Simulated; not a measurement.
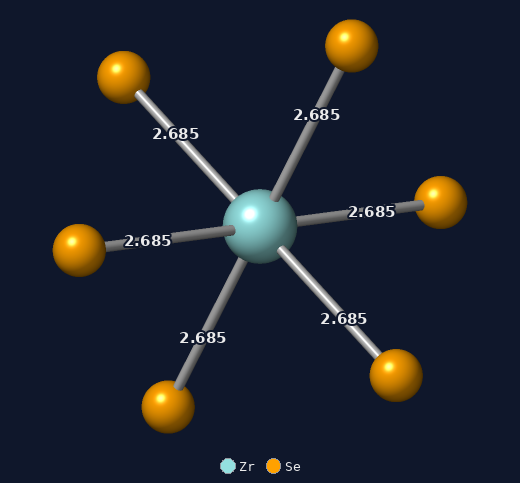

The surroundings of site Zr1 (at 0.000, 0.000, 0.000) in ZrSe$_{2}$ (P-3m1), with bond lengths in Å.

Source of the atomic positions: the end point of a relaxation with DFT, PBE-D3(BJ), plane waves, PAW; the starting structure was generated, so it need not be a known form of this composition.

```xyz
3
Lattice="3.7455 0.0000 0.0000 -1.8727 3.2437 0.0000 0.0000 0.0000 6.0123" Properties=species:S:1:pos:R:3 pbc="T T T"
Zr    0.0000    0.0000    0.0000
Se    0.0000    2.1624    1.5922
Se    1.8727    1.0812    4.4202
```

Bond valence s = exp((R0 − d)/b), R0 fitted to published crystal structures with b = 0.37 Å; R0 in Å: Zr4+–Se 2.553.

Question: Calculate the bond-valence sum of Zr1 from the bonds drawn.

Answer: 6 × 0.700 = 4.20 v.u., against a formal valence of 4: overbonded (bonds short for this ion) by 0.20.

Question: And over the whole structure?

Answer:
```csv
site,"x, y, z",formal valence,bond-valence sum,difference
Zr1,"0.000, 0.000, 0.000",+4,4.23,0.23
Se1,"0.333, 0.667, 0.265",−2,2.11,0.11
```

These sums include all anions within 5 Å. The global instability index (root mean square of the differences over all atoms) is 0.16 v.u.: moderate strain, common in real structures. Cells relaxed with PBE tend to have slightly long bonds, which would lower such sums; a cell held at other lengths needn't follow.

Cost: the PBE-D3(BJ) relaxation behind this (3 atoms in its input) needed 6 s (wall time) on 2 threads (processor not recorded). Command: `dft run input.yaml --threads 2 --pin off --max-ram 2211MiB --backend cpu --events-out ev --progress --plain --runs-dir out`. The program was a development build.
